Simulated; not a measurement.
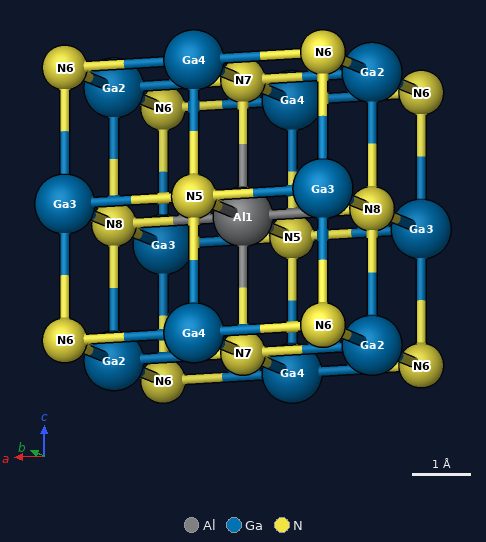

The structure (ball-and-stick view of the cell of the calculation, seen at an oblique angle; atoms are numbered from 1 in the order of the input). An atom can appear more than once, as a periodic image. Near neighbours in the periodic cell (some may lie outside the picture): Al has 6 N at 2.41 Å; Ga has 6 N at 2.41 Å; N has 2 Al at 2.41 Å and 4 Ga at 2.41 Å; N has 6 Ga at 2.41 Å.

**Single-point calculation, with input and output: AlGa$_{3}$N$_{4}$**

- system: AlGa$_{3}$N$_{4}$ (8 atoms in the cell)
- method: DFT PBE, scalar-relativistic, plane waves, PAW, spin-polarised

The structure was made by a generator, so it may or may not be a known phase. Figures and captions count atoms from 1; the log counts them from 0 in places.

**The program's output**
```
Engine: dft, x86_64-unknown-linux-gnu
Pseudopotentials: kind: paw
Pseudopotential: Al, paw, valence charge 3, recommended cutoff 420 eV (normal), Al.paw
Pseudopotential: Ga, paw, valence charge 13, recommended cutoff 420 eV (normal), Ga.paw
Pseudopotential: N, paw, valence charge 5, recommended cutoff 420 eV (normal), N.paw
Functional definition: PBE
  parameter kappa = 0.804
  parameter beta = 0.06672455060314922
  exchange = pbe_x(kappa = kappa, mu = beta*pi^2/3)
  correlation = pbe_c(beta = beta)
Crystal: 8 atoms, lattice volume = 112.407 Å³
Basis set: ecut = 420 eV, 2205 PW (Γ), exchange–correlation on 72×72×72 points (8 copies of the dense FFT grid, shifted against one another)
Bands: 41, of which v1, the nominal top of the filled ones, is band 31 counted from 1 (30 counted from 0)
Symmetry: 48 space group operations
Space group: Pm-3m (ITA 221), of the structure as read, at distance tolerance 4.8e-5 Å
Magnetic group: BNS 221.92 (UNI 1594), of the structure as read, at distance tolerance 4.8e-5 Å
k-points: 10 of 64
Non-local potential: Al, projectors of the file, l = 0: 2, l = 1: 2, l = 2: 1
Non-local potential: Ga, projectors of the file, l = 0: 2, l = 1: 2, l = 2: 3, l = 3: 1
Non-local potential: N, projectors of the file, l = 0: 2, l = 1: 2, l = 2: 1
PAW form: soft (Blöchl's): semilocal exchange-correlation on the pseudo side does not see the compensation charge
PAW one-centre angular grid: Al, 110 points (default); XC on 64 Gauss nodes
PAW one-centre angular grid: Ga, 590 points (default); XC on 64 Gauss nodes
PAW one-centre angular grid: N, 110 points (default); XC on 64 Gauss nodes
Initial density: superposition of atomic densities (chi_scale 0.1, normalization cell, long waves kept (reshape's long-wave potential 0.05 eV rms))
Starting moments: Σ|m| = 4 μB on 4 of 8 sites
Initial wavefunctions: pseudopotential atomic-orbital guess
Functional: x = pbe(κ = 0.804, μ = 0.2195149727645171), c = pbe(β = 0.06672455060314922)
SCF iter   1: F=—  HF=-13418.856069 eV  |F-HF|=—  |Δ(HF+E_count)|=         —  Δρ=5.65e-2 (↑3.99e-2 ↓5.65e-2)  dr2=4.01e0  dr2_m=1.30e0  M=0.278 μB ∫|m|=1.333 μB  β_m=0.30  ethr=3.10e-3  ⟨swp⟩=5.4  Hψ=2983  notcnv=0  defer=2
preconditioner: auto → Kerker (q_TF=auto, 2.471 Å⁻¹)  [metal: Δε(μ)=0.060 eV  Ē_g=14.939 eV  σ=0.100 eV  W_gap=0.33  n_scr=26 (ndim 8)  ℏωp=27.6 eV  f_vac=0.000  D(μ)=2.20/eV (n_scr^D=18)]
spin=Collinear: Kerker preconditioning applied to the charge; magnetization (m = ρ↑ − ρ↓) channel mixes plain (no charge-response kernel on spin).
SCF iter   2: F=—  HF=-13418.702282 eV  |F-HF|=—  |Δ(HF+E_count)|=   1.54e-1  Δρ=3.77e-2 (↑3.17e-2 ↓3.77e-2)  dr2=1.70e0  dr2_m=7.21e-1  M=0.279 μB ∫|m|=1.101 μB  β_m=0.30  ethr=3.10e-3  ⟨swp⟩=1.9  Hψ=1087  notcnv=0  defer=51
SCF iter   3: F=—  HF=-13418.543571 eV  |F-HF|=—  |Δ(HF+E_count)|=   1.59e-1  Δρ=2.54e-2 (↑2.54e-2 ↓1.68e-2)  dr2=2.94e-1  dr2_m=3.86e-1  M=0.281 μB ∫|m|=1.012 μB  β_m=0.30  ethr=2.75e-3  ⟨swp⟩=2.1  Hψ=1048  notcnv=0  defer=58
SCF iter   4: F=—  HF=-13418.607693 eV  |F-HF|=—  |Δ(HF+E_count)|=   6.41e-2  Δρ=1.76e-2 (↑1.25e-2 ↓1.76e-2)  dr2=7.30e-2  dr2_m=2.27e-1  M=0.261 μB ∫|m|=0.814 μB  β_m=0.30  ethr=4.74e-4  ⟨swp⟩=2.1  Hψ=1292  notcnv=0  defer=79
SCF iter   5: F=—  HF=-13418.662646 eV  |F-HF|=—  |Δ(HF+E_count)|=   5.50e-2  Δρ=1.19e-2 (↑1.13e-2 ↓1.19e-2)  dr2=2.13e-2  dr2_m=1.33e-1  M=0.251 μB ∫|m|=0.711 μB  β_m=0.30  ethr=1.18e-4  ⟨swp⟩=1.5  Hψ=981  notcnv=0  defer=80
SCF iter   6: F=—  HF=-13418.695275 eV  |F-HF|=—  |Δ(HF+E_count)|=   3.26e-2  Δρ=9.07e-3 (↑9.07e-3 ↓8.83e-3)  dr2=1.55e-3  dr2_m=8.24e-2  M=0.223 μB ∫|m|=0.614 μB  β_m=0.30  ethr=3.44e-5  ⟨swp⟩=2.5  Hψ=1259  notcnv=0  defer=80
SCF iter   7: F=—  HF=-13418.718456 eV  |F-HF|=—  |Δ(HF+E_count)|=   2.32e-2  Δρ=7.57e-3 (↑6.96e-3 ↓7.57e-3)  dr2=8.45e-4  dr2_m=5.42e-2  M=0.184 μB ∫|m|=0.523 μB  β_m=0.30  ethr=2.50e-6  ⟨swp⟩=2.6  Hψ=1431  notcnv=0  defer=80
Mixer restart at iter 7: flushing history
spin-set hold released at iteration 7 (site moments contracting): the magnetisation degrees of freedom join the quasi-Newton model from the next iteration; the mixer history was flushed
SCF iter   8: F=—  HF=-13418.733874 eV  |F-HF|=—  |Δ(HF+E_count)|=   1.54e-2  Δρ=6.10e-3 (↑5.57e-3 ↓6.10e-3)  dr2=7.00e-4  dr2_m=3.49e-2  M=0.162 μB ∫|m|=0.453 μB  β_m=0.53  ethr=1.36e-6  ⟨swp⟩=2.0  Hψ=1070  notcnv=0  defer=80
SCF iter   9: F=—  HF=-13418.761236 eV  |F-HF|=—  |Δ(HF+E_count)|=   2.74e-2  Δρ=1.62e-3 (↑1.62e-3 ↓1.23e-3)  dr2=2.20e-4  dr2_m=2.07e-3  M=0.080 μB ∫|m|=0.185 μB  β_m=0.70  ethr=1.13e-6  ⟨swp⟩=3.1  Hψ=1596  notcnv=0  defer=80
SCF iter  10: F=—  HF=-13418.763531 eV  |F-HF|=—  |Δ(HF+E_count)|=   2.29e-3  Δρ=5.29e-4 (↑5.01e-4 ↓5.29e-4)  dr2=2.22e-5  dr2_m=2.67e-4  M=0.032 μB ∫|m|=0.075 μB  β_m=0.81  ethr=3.54e-7  ⟨swp⟩=2.6  Hψ=1503  notcnv=0  defer=80
SCF iter  11: F=—  HF=-13418.763955 eV  |F-HF|=—  |Δ(HF+E_count)|=   4.24e-4  Δρ=1.72e-4 (↑1.72e-4 ↓1.21e-4)  dr2=2.80e-5  dr2_m=1.80e-5  M=0.009 μB ∫|m|=0.020 μB  β_m=0.83  ethr=3.58e-8  ⟨swp⟩=3.0  Hψ=1544  notcnv=0  defer=80
SCF iter  12: F=—  HF=-13418.763803 eV  |F-HF|=—  |Δ(HF+E_count)|=   1.52e-4  Δρ=7.37e-5 (↑7.37e-5 ↓5.69e-5)  dr2=1.87e-5  dr2_m=4.88e-7  M=0.001 μB ∫|m|=0.002 μB  β_m=0.76  ethr=3.58e-8  ⟨swp⟩=2.1  Hψ=1394  notcnv=0  defer=80
SCF iter  13: F=—  HF=-13418.763801 eV  |F-HF|=—  |Δ(HF+E_count)|=   2.12e-6  Δρ=3.13e-5 (↑3.13e-5 ↓2.03e-5)  dr2=2.05e-6  dr2_m=2.89e-7  M=-0.001 μB ∫|m|=0.002 μB  β_m=0.73  ethr=3.01e-8  ⟨swp⟩=2.0  Hψ=1005  notcnv=0  defer=79
iter 14 did not close the SCF: its close was put off for a magnetic moment that had not settled (scf_convergence_deferred on its scf_iter line)
SCF iter  14: F=-13418.763801 eV  HF=-13418.763801 eV  |F-HF|=8.47e-8  |Δ(HF+E_count)|=   1.76e-8  Δρ=9.70e-6 (↑9.70e-6 ↓4.56e-6)  dr2=9.83e-8  dr2_m=2.96e-8  M=-0.000 μB ∫|m|=0.000 μB  β_m=0.66  ethr=1.61e-10  ⟨swp⟩=9.4  Hψ=3983  notcnv=0
iter 15 did not close the SCF: its close was put off for a magnetic moment that had not settled (scf_convergence_deferred on its scf_iter line)
SCF iter  15: F=-13418.763801 eV  HF=-13418.763801 eV  |F-HF|=3.62e-9  |Δ(HF+E_count)|=   5.68e-9  Δρ=2.92e-6 (↑2.22e-6 ↓2.92e-6)  dr2=9.50e-9  dr2_m=5.34e-9  M=0.000 μB ∫|m|=0.000 μB  β_m=0.83  ethr=1.58e-10  ⟨swp⟩=1.9  Hψ=2511  notcnv=0
iter 16 did not close the SCF: its close was put off for a magnetic moment that had not settled (scf_convergence_deferred on its scf_iter line)
SCF iter  16: F=-13418.763801 eV  HF=-13418.763801 eV  |F-HF|=8.15e-10  |Δ(HF+E_count)|=   1.11e-8  Δρ=7.45e-7 (↑7.45e-7 ↓6.23e-7)  dr2=1.72e-9  dr2_m=3.22e-10  M=-0.000 μB ∫|m|=0.000 μB  β_m=0.91  ethr=1.53e-11  ⟨swp⟩=1.6  Hψ=2147  notcnv=0
SCF iter  17: F=-13418.763801 eV  HF=-13418.763801 eV  |F-HF|=1.71e-10  |Δ(HF+E_count)|=  3.38e-10  Δρ=2.33e-7 (↑2.33e-7 ↓1.95e-7)  dr2=2.59e-10  dr2_m=3.04e-11  M=-0.000 μB ∫|m|=0.000 μB  ethr=2.77e-12  ⟨swp⟩=1.0  Hψ=1918  notcnv=0
WARN: the starting moments were not kept: the SCF closed with an absolute magnetisation of 2.4e-5 μB, where they sum to 4 μB in size (4 sites). That is at most 0.1 of that sum. Measured as dr2_m measures the in/out step, that magnetisation stands 7.3e-11 eV from none, at or under the dr2_threshold of 1.0e-7 eV: it is no larger than a step whose dr2_m would equal this threshold. The system may hold no moment; this SCF shows only that its start led to no more than that. To try another start: raise the starting moments (crystal.atoms[].spin, magnetization.per_species, magnetization.initial_magnetization, or on a non-collinear deck that types none of these the spinor_matrix: blocks that start its atoms; where the total moment is fixed, keep their sum and leave initial_magnetization as it is; typed ones take the place of any that the run laid by itself, positive ones on a crystal's lanthanoids without a Hubbard term where scf.initial_density.shell_occupations: [] is typed) or, if the notice of its spin-set hold's release reads "site moments contracting" or "site moments show no strong build", lengthen the hold (scf.mixing.spin_hold: { on: { confirm: 4 } }). Each may lead to a state that holds a moment. A second SCF, from the converged charge density, with the starting moments and any scf.initial_density.shell_occupations laid on it anew, would have followed, and was not run: the deck does not ask for one (magnetization.retry_lost_moments is false, the default). To let it run, set magnetization.retry_lost_moments: true and run the deck again, where that key's refused combinations let it; where memory then withholds it, that run's warning says so.
SCF 1 converged in 17 iterations: F = -13418.763801 eV  dr2 = 2.59e-10
  greatest PAW one-centre occupation: 0.996 electrons in one spin orbital (limit 2), on the Ga atom at site 1 (counted from 0), in its partial waves of l = 2
```

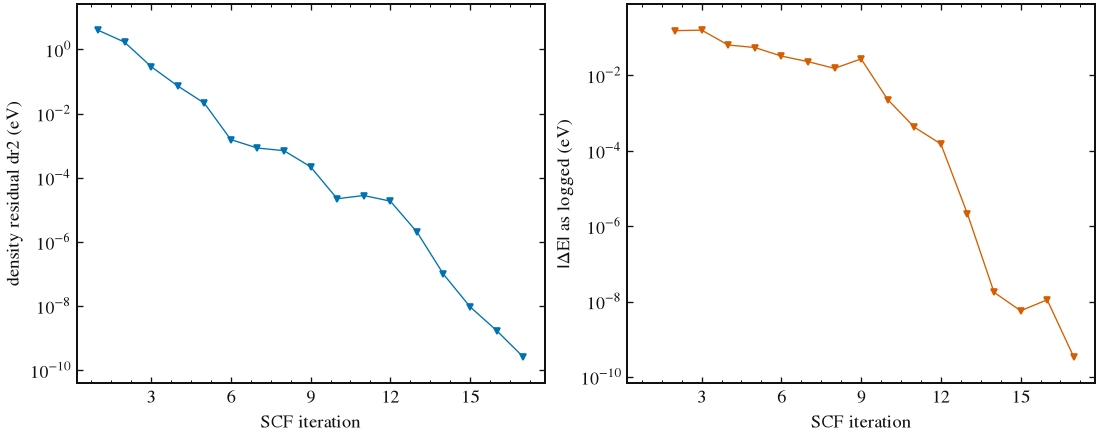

Convergence of the self-consistent field: density residual dr2 and size of the energy change against the SCF iteration. The residual falls almost steadily, with no more than small rises.

```
SCF converged after 17 iterations
Magnetization: -0.0000 μB (31.0000 up, 31.0000 down)
Absolute magnetization: 0.0000 μB (∫|ρ↑−ρ↓|, with the PAW one-centre terms)
Spin contamination: 0.0000 ħ² per cell (⟨S²⟩ above its minimum at these occupations)
Per-site moments (μB) at R_I (Å): [(4.6245834490639487e-7, 0.9953870788125001), (6.769734702932544e-7, 0.9953870788125001), (6.769734704854919e-7, 0.9953870788125001), (6.769734705086098e-7, 0.9953870788125001), (-4.402517511278216e-6, 0.9953870788125001), (-4.339159753582713e-6, 0.9953870788125001), (-4.4025175113183695e-6, 0.9953870788125001), (-4.4025175113714835e-6, 0.9953870788125001)]
Free energy (F): -13418.763801 eV
Harris-Foulkes:  -13418.763801 eV  (|F-HF|=1.71e-10)
Internal energy: -13418.749690 eV  (E = F + TS)
E sigma→0 (E₀):  -13418.756745 eV
Entropy (-TS):   -0.014111 eV (-1.764 meV/atom)
Fermi energy:    6.740303 eV
--- Per-component energies (eV) ---
  E_band       = -168.342526
  E_kinetic    = 844.267384
  E_local      = -6695.292352  (includes V_loc(G=0)·N_el)
  E_nonlocal   = 1476.544738
  E_hartree    = 3014.099520
  E_xc         = -468.381378
  E_vxc        = -483.973269  (∫ρ·V_xc dr)
  E_paw        = -6954.516308  (= ΣΔE_a)
  E_vpaw       = -1338.088069  (= ΣTr[D̂ρ^β])
  E_aug_tail   = -0.000342  (compensation charges beyond the density's cutoff)
  E_ewald      = -4635.470951
  E_smearing   = -0.014111  (= −TS)
  E_closure    = -0.000000  (closes the sum)
  Σ components = -13418.763801   (vs F -13418.763801, Δ=0.00e0)
--- Forces (eV/Å), atoms counted from 1 ---
  atom   1  Al     0.00000000     0.00000000     0.00000000
  atom   2  Ga     0.00000000     0.00000000    -0.00000000
  atom   3  Ga     0.00000000     0.00000000     0.00000000
  atom   4  Ga     0.00000000    -0.00000000     0.00000000
  atom   5  N      0.00000000    -0.00000000    -0.00000000
  atom   6  N     -0.00000000     0.00000000    -0.00000000
  atom   7  N      0.00000000    -0.00000000     0.00000000
  atom   8  N      0.00000000    -0.00000000    -0.00000000
  max |Σ_I F_I| component: 1.09e-28 eV/Å
--- Stress (GPa, compression-positive) ---
      -34.126633       0.000000       0.000000
        0.000000     -34.126633       0.000000
        0.000000       0.000000     -34.126633
  P = ⅓ Tr σ = -34.1266 GPa (-341.266 kbar)
--- Band table (eV; the first three rows and the last of 20) ---
  k-point 0 ↑: bands = ["-7.8818", "-7.7313", "-7.7313", "-7.4881", "-7.4881", "-7.4881", "-7.4234", "-7.4234", "-7.4234", "-7.4080", "-7.4080", "-7.3877", "-7.3697", "-7.3697", "-7.3697", "-7.2939", "-4.9279", "-4.9279", "-4.6792", "2.2331", "2.2331", "2.2331", "4.9175", "4.9175", "4.9175", "4.9327", "4.9327", "4.9327", "5.3506", "5.3506", "5.3911", "6.5404", "6.5404", "6.5404", "7.0188", "13.6644", "13.6644", "13.6644", "15.1714", "15.1714", "15.1714"]
  k-point 1 ↑: bands = ["-7.8257", "-7.7099", "-7.6749", "-7.4856", "-7.4737", "-7.4737", "-7.4507", "-7.4258", "-7.4250", "-7.4250", "-7.4096", "-7.4010", "-7.3881", "-7.3881", "-7.3697", "-7.0271", "-5.3319", "-4.9658", "-4.7541", "2.3552", "2.5396", "2.5396", "3.4615", "3.7300", "4.3063", "4.3996", "4.3996", "5.1414", "5.1414", "6.2817", "6.2817", "6.8249", "7.5570", "7.9552", "8.5200", "14.0121", "14.0194", "14.0194", "14.3261", "15.0150", "15.0150"]
  k-point 2 ↑: bands = ["-7.7720", "-7.6452", "-7.6067", "-7.5440", "-7.4829", "-7.4445", "-7.4445", "-7.4311", "-7.4302", "-7.4302", "-7.4284", "-7.4176", "-7.4176", "-7.4048", "-7.3696", "-6.2892", "-6.2448", "-5.0056", "-4.7668", "2.8817", "2.8974", "2.8996", "3.3549", "3.3549", "3.3858", "3.3858", "3.4917", "5.6766", "5.6766", "5.7029", "5.7029", "8.7977", "8.9695", "9.3262", "9.9286", "13.1488", "13.1669", "13.5987", "13.6920", "14.4948", "14.4948"]
  k-point 9 ↓: bands = ["-7.4873", "-7.4873", "-7.4873", "-7.4831", "-7.4831", "-7.4831", "-7.4780", "-7.4314", "-7.4314", "-7.4314", "-7.4151", "-7.4151", "-7.3852", "-7.3852", "-7.3852", "-5.6977", "-5.6977", "-5.6977", "-5.6842", "0.4013", "0.4013", "0.4013", "1.1797", "6.2067", "6.2067", "6.6080", "6.6080", "6.6080", "6.6373", "6.6373", "6.6373", "9.9793", "9.9811", "9.9811", "9.9811", "11.8213", "11.8213", "11.8213", "13.0199", "13.7928", "13.7928"]
--- Löwdin populations: 8 sites ---
  site symbol       q [e]    m [muB]
     0     Al      2.0491     0.0000
     1     Ga     12.3547     0.0000
     2     Ga     12.3547     0.0000
     3     Ga     12.3547     0.0000
     4      N      5.6961    -0.0000
     5      N      5.6350    -0.0000
     6      N      5.6961    -0.0000
     7      N      5.6961    -0.0000
  spilling = 0.002638 (of n_electrons = 62.000000)
```

**File populations.tsv**
```
# site	symbol	l	j	q_up	q_dn
# orbitals = lowdin
# n_electrons = 62.000000
# spilling = 0.002638
0	Al	0_3S	-	0.373827	0.373826
0	Al	1_3P	-	0.650708	0.650707
1	Ga	0_4S	-	0.519509	0.519508
1	Ga	1_4P	-	0.659979	0.659978
1	Ga	2_3D	-	4.997844	4.997844
2	Ga	0_4S	-	0.519509	0.519508
2	Ga	1_4P	-	0.659979	0.659978
2	Ga	2_3D	-	4.997844	4.997844
3	Ga	0_4S	-	0.519509	0.519508
3	Ga	1_4P	-	0.659979	0.659978
3	Ga	2_3D	-	4.997844	4.997844
4	N	0_2S	-	0.824742	0.824742
4	N	1_2P	-	2.023318	2.023323
5	N	0_2S	-	0.830510	0.830511
5	N	1_2P	-	1.987005	1.987010
6	N	0_2S	-	0.824742	0.824742
6	N	1_2P	-	2.023318	2.023323
7	N	0_2S	-	0.824742	0.824742
7	N	1_2P	-	2.023318	2.023323
```

This output came from the following input.

**Input file**
```yaml
crystal:
  lattice:
    - [4.82611917, 0.0, 0.0]
    - [0.0, 4.82611917, 0.0]
    - [0.0, 0.0, 4.82611917]
  atoms:
    - { symbol: Al, position: [0.5, 0.5, 0.5] }
    - { symbol: Ga, position: [0.0, 0.5, 0.0] }
    - { symbol: Ga, position: [0.0, 0.0, 0.5] }
    - { symbol: Ga, position: [0.5, 0.0, 0.0] }
    - { symbol: "N", position: [0.5, 0.0, 0.5], spin: 1.0 }
    - { symbol: "N", position: [0.0, 0.0, 0.0], spin: 1.0 }
    - { symbol: "N", position: [0.5, 0.5, 0.0], spin: 1.0 }
    - { symbol: "N", position: [0.0, 0.5, 0.5], spin: 1.0 }
basis:
  ecutwfc: 420
kpoints:
  mp_grid: { grid: [4, 4, 4] }
hamiltonian:
  xc: pbe
scf:
  occupations: { method: gaussian, width: 0.1 }
  lower_state_search: "off"
output:
  forces: true
  stress: true
  eigenvalues: true
  populations: true
magnetization:
  spin_polarized: true
```

Run as:
```bash
dft run input.yaml --threads 1 --pin off --max-ram 2560MiB --backend cpu --events-out ev --progress --plain --runs-dir out
```

**Summary**

```json
{"quantity": "outcome", "value": "converged"}
{"quantity": "space group (tolerance 0.01 Å)", "value": "Pm-3m (221)"}
{"quantity": "electrons treated", "value": "62"}
{"quantity": "free energy", "value": "−13418.7638 eV"}
{"quantity": "Fermi energy", "value": "6.740 eV"}
{"quantity": "gap on the k-point mesh", "value": "none (metallic)"}
{"quantity": "net moment of the cell", "value": "0.00 μB"}
{"quantity": "integrated absolute moment", "value": "0.00 μB"}
{"quantity": "pressure", "value": "−34.13 GPa"}
{"quantity": "largest force (length of the vector)", "value": "under 0.001 eV/Å"}
{"quantity": "hardware", "value": "1 thread of Intel Xeon @ 2.50GHz (Skylake/Cascade Lake), 12 GiB of memory available, shared host"}
{"quantity": "wall time", "value": "13 s"}
{"quantity": "peak memory", "value": "0.48 GiB"}
```

**Notes**

Warnings of the run: starting moments were lost or changed. The cell is under a tension of 34 GPa at this level, so it is not at its volume of zero pressure.
